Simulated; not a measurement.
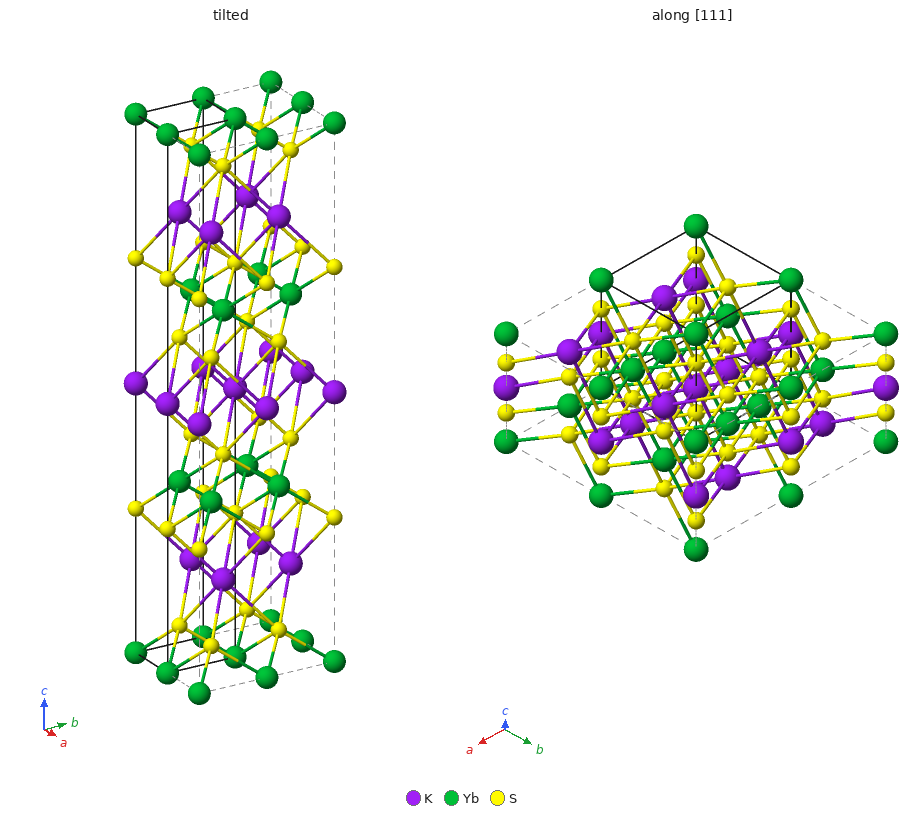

Ball-and-stick representation of a periodic structure, projected slightly off an axis and along [111]. The drawing covers 2×2×1 cells, and the solid lines enclose one conventional unit cell. Cell: a = 4.067 Å, b = 4.067 Å, c = 22.103 Å, α = 90.00°, β = 90.00°, γ = 120.00°.

What can be read from this drawing?

- The solid is KYbS2.
- Its lattice is rhombohedral (trigonal R), its space group R-3m (No. 166).
- Type of structure: α-NaFeO₂ type.
- One cell contains 3 K, 3 Yb, 6 S, 12 atoms in all.
- The K atoms are each bonded to six S in a distorted octahedral arrangement at about 3.2 Å. The neighbours of Yb are six S in a distorted octahedral arrangement at about 2.8 Å. S is linked to three K and three Yb in a distorted octahedral arrangement (about 3.2 Å to K, 2.8 Å to Yb).
- With all bonds counted the structure is a three-dimensional framework. Leaving out the bonds to K, what remains is YbS2 layers parallel to (001).

It goes back to a structure type known for this compound. It was relaxed at fixed volume with the program, DFT PBE, scalar-relativistic, plane waves, PAW.

The PBE fixed-volume relaxation behind this (4 atoms in its input) took 1.9 min of wall time on 2 threads of Arm Neoverse V1, with a peak memory of 0.78 GiB. Command: `dft run input.yaml --threads 2 --pin off --max-ram 2662MiB --backend cpu --events-out ev --progress --plain --runs-dir out`. The host was shared, so the time is rough. The program was a development build.
